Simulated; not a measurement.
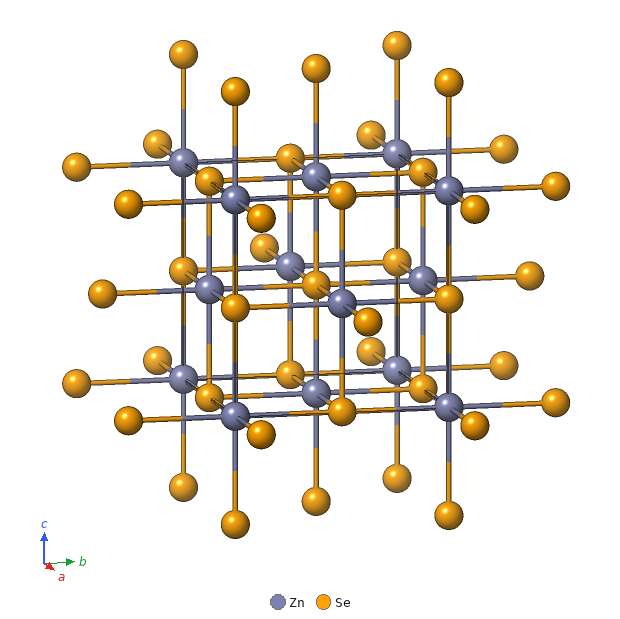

Ball-and-stick drawing of the structure, looking slightly off an axis. The frame is the conventional unit cell; atoms at its boundary are shown with their periodic copies. Some atoms of the next cells are drawn as well.

ZnSe, space group Fm-3m (No. 225), a = 5.32 Å, b = 5.32 Å, c = 5.32 Å, α = 90.00°, β = 90.00°, γ = 90.00°.

Computational set-up: unnamed code, DFT, r2SCAN, plane waves, PAW, a basis cut at 500 eV, k-points about 0.26 Å⁻¹ apart, Fermi-Dirac smearing of 0.02 eV, no spin polarisation.

What does the calculation say: metal or gapped?

Answer. No gap: in this calculation bands cross the Fermi level.

Under what pressure is the structure?

Answer. The computed pressure is 0.0 GPa, close to zero.

Its origin is a structure type filled with these elements by a generator (whether the compound takes this form wasn't checked). Earlier steps of the study, as a rule a relaxation of our own, may have changed the cell and positions, so they can lie some per cent off the listed ones. A calculation with the program used it as input.

Timing: the r2SCAN single point behind this (2 atoms in its input) took 2.6 s (wall time) on 2 threads of Arm Neoverse V1, with a peak memory of 0.42 GiB. Launch command: `dft run input.yaml --threads 2 --pin off --max-ram 2211MiB --backend cpu --events-out ev --progress --plain --runs-dir out`. The host was shared with other jobs. The program was a development build.
